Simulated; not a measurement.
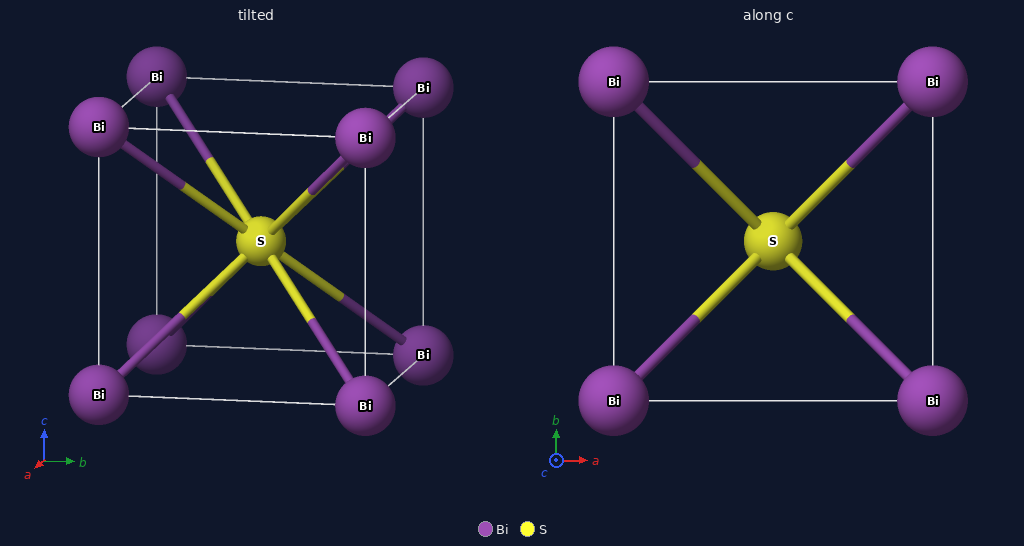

Structure drawing (ball-and-stick), viewed slightly off an axis and along the c axis. The edges of the conventional unit cell are marked.

BiS, caesium chloride (CsCl, B2) type, space group Pm-3m (No. 221), a = 3.580 Å, b = 3.580 Å, c = 3.580 Å, α = 90.00°, β = 90.00°, γ = 90.00°. Provenance: a structure type filled with these elements by a generator (whether the compound takes this form wasn't checked). Earlier steps of the study, as a rule a relaxation of our own, may have changed the cell and positions, so they can lie some per cent off the listed ones. It was run through an electronic-structure code as a DFT input.

This one geometry was computed with an electronic-structure code (DFT, plane waves, PAW) at five levels of theory: PBE with spin-orbit coupling, LDA, PBE, r2SCAN and PBEsol.

Which level gives the highest pressure at this volume, and what does that say about its equilibrium volume?

Highest: PBE with spin-orbit coupling (1.2 GPa), which points to the largest equilibrium volume. Lowest, with the smallest volume: LDA (-5.3 GPa). Levels within 0.5 GPa of each other can't be told apart.

How does the band gap change with the level of theory?

All levels give a metal, though semilocal functionals underestimate gaps and can close a small one.

Collect the results in a table.

| level | cutoff (eV) | k-mesh of the run's cell | gap (eV) | pressure (GPa) |
| --- | --- | --- | --- | --- |
| PBE with spin-orbit coupling | 420 | 10×10×10 | metal | 1.2 |
| LDA | 420 | 10×10×10 | metal | -5.3 |
| PBE | 420 | 10×10×10 | metal | 0.0 |
| r2SCAN | 500 | 10×10×10 | metal | -0.8 |
| PBEsol | 420 | 10×10×10 | metal | -3.7 |

Gaps are taken on the k-mesh, the band path or extra points of each run.

Wall time of the runs with 2 atoms in the input: PBEsol single point, 0.83 s; PBE single point, 0.9 s; LDA single point, 0.94 s; r2SCAN single point, 1.8 s; PBE single point with spin-orbit coupling, 4.2 s. They ran on 2 threads of Intel Xeon 6975P-C (Granite Rapids). Launch command: `dft run input.yaml --threads 2 --pin off --max-ram 2662MiB --backend cpu --events-out ev --progress --plain --runs-dir out`. The times give a sense of scale, and aren't a controlled comparison. The hosts were shared, and the program was a development build.
